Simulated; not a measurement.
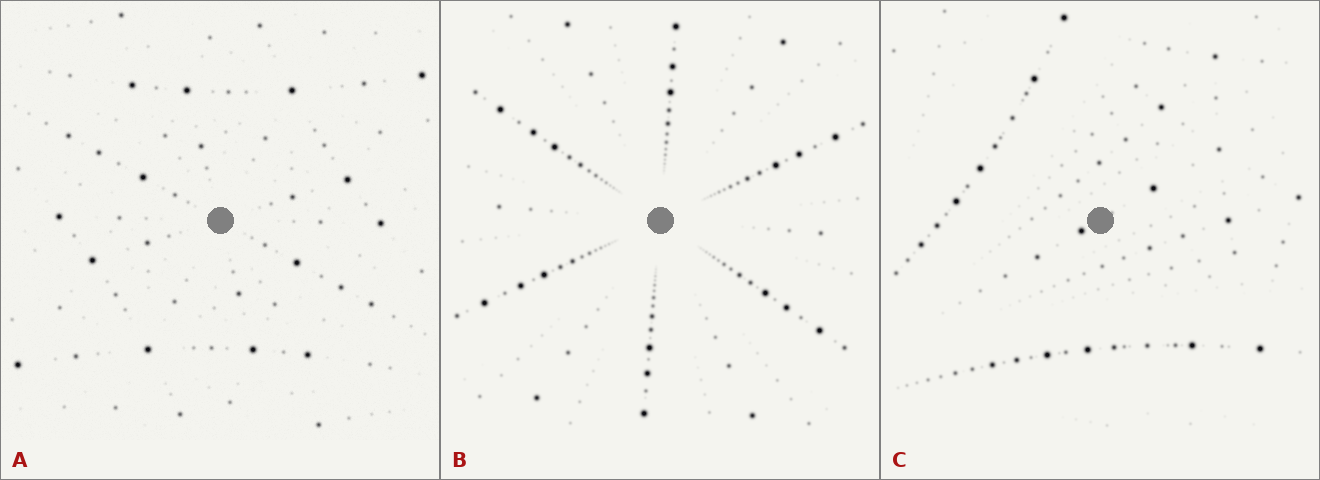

Simulated back-reflection Laue patterns (white X-rays, 0.45 to 2.2 Å, flat plate covering ±45° about the beam, kinematic intensities, seen from the source). Crystal: Cu, space group P6_3/mmc (No. 194), a = 2.618 Å, c = 4.287 Å (hexagonal axes). Structure: the geometry relaxed with DFT, BLYP, plane waves (420 eV) with PAW, scalar-relativistic; the starting structure was generated, so it need not be a known form of this composition.

| atom | site | symmetry | x | y | z |
| --- | --- | --- | --- | --- | --- |
| Cu | 2c | -6m2 | 0.6667 | 0.3333 | 0.7500 |

> The directions [001], [100], [101] point towards the source, in some order. Which is which?

A: [100], symmetry 2mm (a twofold axis with two mirror lines). B: [001], symmetry 6mm (a sixfold axis with mirror lines). C: [101], symmetry m (one mirror line). The Laue class is 6/mmm.

The BLYP relaxation behind this (2 atoms in its input) took 4.7 min of wall time on 2 threads of Arm Neoverse V1. The host was shared, and the program was a development build.
